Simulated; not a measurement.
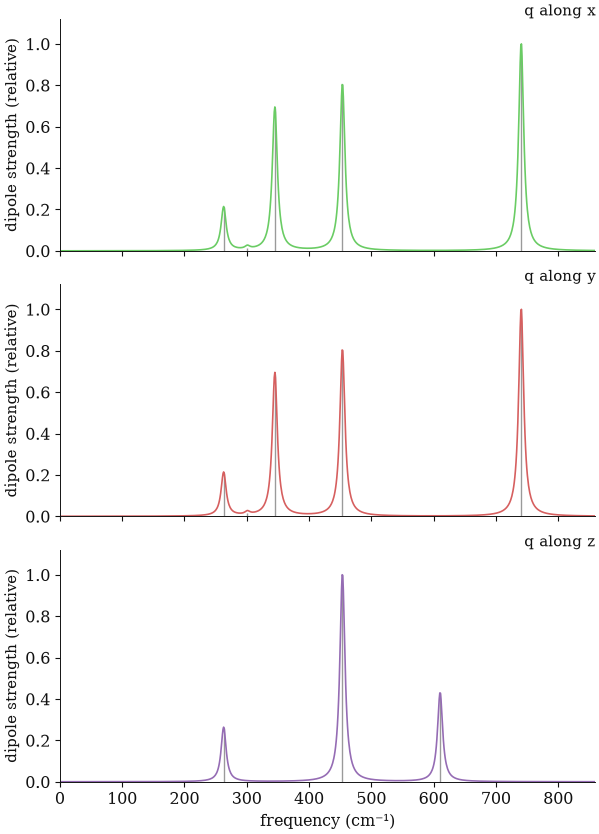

Plotted: polar optical modes, transverse and longitudinal, for each direction of approach to the zone centre for HfO₂, space group I4_1/amd (No. 141) (cell built by us, not taken from a database). Lines are broadened by Lorentzians of 9.8 cm⁻¹ full width; each panel is scaled to its strongest line.

The given structure:
```
CELL_PARAMETERS angstrom
-2.00933 2.00933 5.32347
2.00933 -2.00933 5.32347
2.00933 2.00933 -5.32347
ATOMIC_POSITIONS crystal
Hf 0.00000 0.00000 0.00000
Hf 0.75000 0.25000 0.50000
O 0.79831 0.79831 0.00000
O 0.95169 0.45169 0.50000
O 0.54831 0.04831 0.50000
O 0.20169 0.20169 0.00000
```

Method: optical phonons of an insulator on the approach to the zone centre along x, y and z with the field of polar modes, imaginary frequencies are negative; plane waves with PAW datasets. Level: PBE, no spin polarisation.

- wave cutoff: 420 eV
- k mesh: 8×8×8
- occupations: fixed
- pressure: 0 GPa

Where do the polar lines stronger than 2 % of the strongest lie for each direction?

Along x the polar lines lie at 262.9, 345.1, 453.6, 740.6 cm⁻¹; along y the polar lines lie at 262.9, 345.1, 453.6, 740.6 cm⁻¹; along z the polar lines lie at 262.9, 453.6, 610.4 cm⁻¹.

The PBE phonon run behind this took 9.5 min (wall time) on 4 threads of Arm Neoverse V1, with a peak memory of 4 GiB. The command was `dft run input.yaml --threads 4 --pin off --max-ram 8192MiB --backend cpu --events-out ev --progress --plain --runs-dir out`. The host was shared, so the time is rough. The program was a development build.
